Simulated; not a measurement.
## Electronic structure of HRu₂₀ (slab) in real space

```
Ru H
1.0
     5.41200    0.00000    0.00000
     2.70600    4.68693    0.00000
     0.00000    0.00000   24.56400
Ru H
20 1
Direct
  0.00000 0.00000 0.32568
  0.50000 0.00000 0.32568
  0.00000 0.50000 0.32568
  0.50000 0.50000 0.32568
  0.83333 0.33333 0.41284
  0.33333 0.33333 0.41284
  0.83333 0.83333 0.41284
  0.33333 0.83333 0.41284
  0.00000 0.00000 0.50000
  0.50000 0.00000 0.50000
  0.00000 0.50000 0.50000
  0.50000 0.50000 0.50000
  0.83344 0.33312 0.58670
  0.33333 0.33333 0.58668
  0.83344 0.83344 0.58670
  0.33312 0.83344 0.58670
  0.00000 0.00000 0.66992
  0.50545 0.98909 0.67140
  0.98909 0.50545 0.67140
  0.50545 0.50545 0.67140
  0.33333 0.33333 0.71112
```

Relaxed with some atoms or directions held in place (force components of up to 0.9 eV/Å remain); computed without spin polarisation.

These are results of an electronic-structure code, DFT r2SCAN, scalar-relativistic, plane waves, PAW, not measurements.

The density is the valence pseudo-density of a PAW calculation; it isn't the true density close to the nuclei.

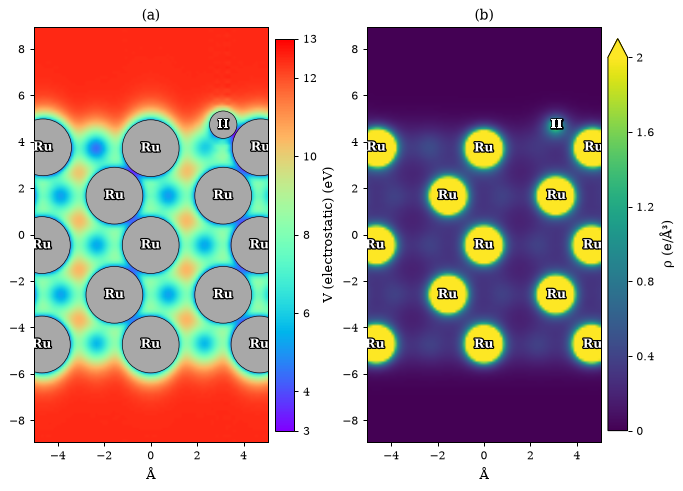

Figure 1. (a) electrostatic potential energy of an electron; (b) valence electron density on the (11̄0) plane of the calculation cell, a cut from vacuum to vacuum. Grey discs cover the atomic cores in the potential map.

Describe what can be read from this map.

Atoms in the plane: Ru and H. Ru–H (1.89 Å): the density is about 0.89 e/Å³ at the midpoint. Ru–Ru (2.57 Å): ρ is about 0.5 e/Å³ halfway. Ru–Ru (2.64 Å): the density is about 0.44 e/Å³ at the midpoint. The density dies away to nearly zero in the vacuum. Outside the cores the potential energy rises away from the atoms and is highest in the vacuum; its zero is arbitrary.

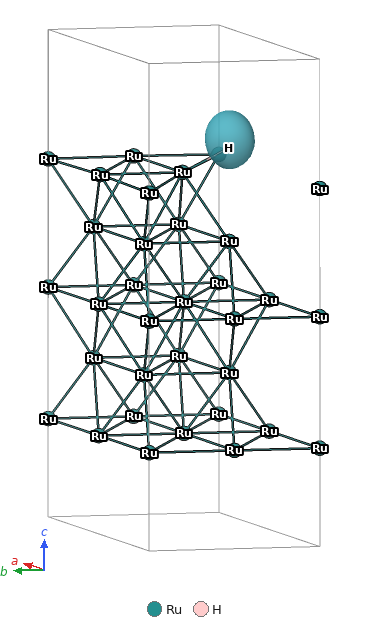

Figure 2. Isosurface of the electron localisation function at 0.55 (cyan), seen at an oblique angle. Only the valence region is drawn (cores and ρ < 0.01 e/Å³ removed). Sticks mark near contacts.

Describe the localisation domains.

The ELF exceeds this value in one region around a hydrogen nucleus, counted in one cell of 21 atoms. Counts are for one cell; the picture repeats the cell along the surface. Along the contacts the grid gives the following. Ru–H (1.89 Å): the ELF climbs to about 1 towards the hydrogen. Ru–Ru (2.57 Å): the ELF is about 0.35 at the midpoint.

Does the calculation give a band gap?

It is gapless in this calculation (a metal or semimetal).

Timing: the r2SCAN relaxation behind this (21 atoms in its input) took 7.7 min of wall time on 4 threads of Arm Neoverse V1, with a peak memory of 4.9 GiB. Command: `dft run input.yaml --threads 4 --pin off --max-ram 12288MiB --backend cpu --events-out ev --progress --plain --runs-dir out`. The host was shared with other jobs. The program was a development build.
